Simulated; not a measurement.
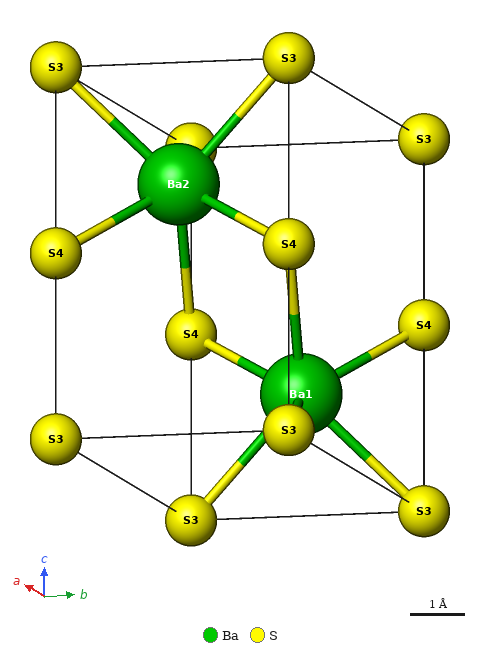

Reference structure: solid BaS (built on the antiNiAs type). A ball-and-stick model of the cell of the calculation, seen from a free direction.

Method: DFT PBE, scalar-relativistic, plane waves, PAW. (plane-wave cutoff 420 eV; k-point mesh 8 × 8 × 6; occupations gaussian; smearing width 0.05 eV; no spin polarisation)

Change: The cell is strained by +0.5 % along [1 −3 0], −0.5 % along [3 2 0], none along the third axis (volume 0.0 %), the atoms keeping their fractional coordinates. No relaxation follows.

**What does the calculation give for the changed structure?**

The energy changes by less than 1 meV per atom. Pressure: 0.0 GPa before, 0.0 GPa after. The principal stresses (compression positive) are 0.2 GPa along [3 2 0], −0.2 GPa along [1 −3 0], none along the third axis. The largest forces, 0.013 eV/Å, act on Ba1 and Ba2. Among the bonded contacts that change: Ba–S 3.201 → 3.192 to 3.210 Å. The space group (tolerance 0.01 Å) goes from P6_3/mmc (No. 194) to P2_1/m (No. 11).

Wall times with 4 atoms in the input: PBE single point, 9.7 s; PBE cell relaxation, 30 s. They ran on 2 threads of Arm Neoverse V2. Each time covers all that its run computed. The hosts were shared, and the program was a development build.
